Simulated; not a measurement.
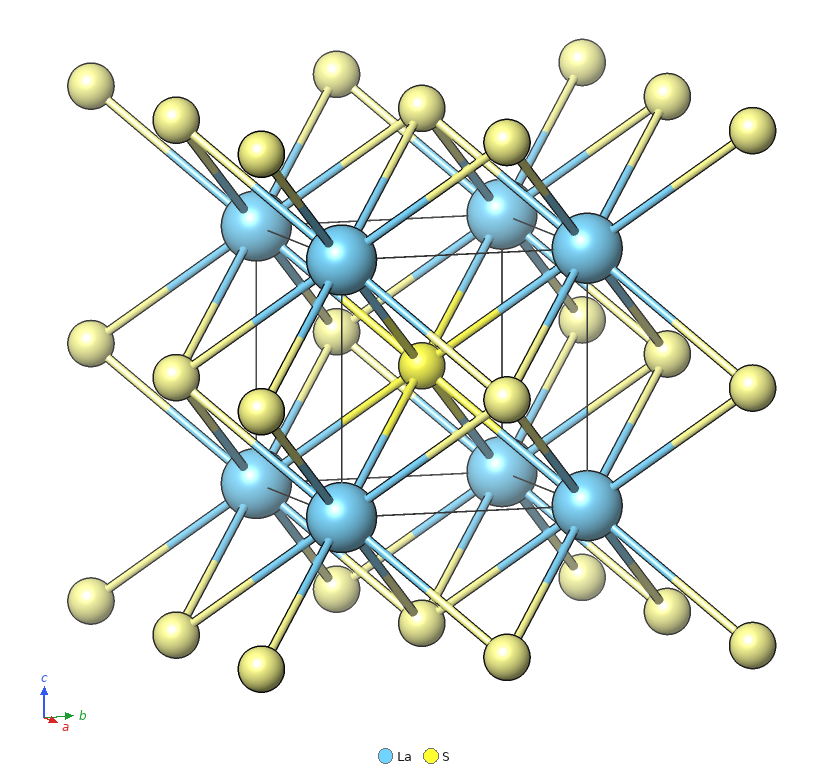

The image is a ball-and-stick drawing of a crystal, viewed slightly off an axis. Lines trace the edges of the conventional unit cell. Atoms just outside the outline that bond to atoms inside are added, in fainter colours.

LaS, caesium chloride (CsCl, B2) type, space group Pm-3m (No. 221), a = 3.578 Å, b = 3.578 Å, c = 3.578 Å, α = 90.00°, β = 90.00°, γ = 90.00°. Origin of the cell: a structure type filled with these elements by a generator (whether the compound takes this form wasn't checked). The cell was then set to another volume. It went into a calculation with the program.

This one geometry was computed with an electronic-structure code (DFT, plane waves, PAW) at five levels of theory: PBE, PBEsol, PBE with spin-orbit coupling, r2SCAN and LDA.

> Which level gives the highest pressure at this volume, and what does that say about its equilibrium volume?

Highest: PBE (0.0 GPa), PBE with spin-orbit coupling (0.0 GPa) and r2SCAN (0.3 GPa), which points to the largest equilibrium volume. Lowest, with the smallest volume: LDA (-5.8 GPa). Levels within 0.5 GPa of each other can't be told apart.

> How does the band gap change with the level of theory?

All levels give a metal.

> Collect the results in a table.

| level | cutoff (eV) | k-mesh of the run's cell | gap (eV) | pressure (GPa) |
| --- | --- | --- | --- | --- |
| PBE | 420 | 10×10×10 | metal | 0.0 |
| PBEsol | 420 | 10×10×10 | metal | -3.9 |
| PBE with spin-orbit coupling | 420 | 10×10×10 | metal | 0.0 |
| r2SCAN | 500 | 10×10×10 | metal | 0.3 |
| LDA | 420 | 10×10×10 | metal | -5.8 |

Gaps are taken on the k-mesh, the band path or extra points of each run.

Wall-clock times with 2 atoms in the input: PBE single point, 1.1 s; LDA single point, 1.5 s; PBEsol single point, 1.6 s; r2SCAN single point, 4.2 s; PBE single point with spin-orbit coupling, 9.6 s. They ran on 2 threads of Arm Neoverse V1. Launch command: `dft run input.yaml --threads 2 --pin off --max-ram 2662MiB --backend cpu --events-out ev --progress --plain --runs-dir out`. This isn't a like-for-like benchmark. The hosts were shared with other jobs. The program was a development build.
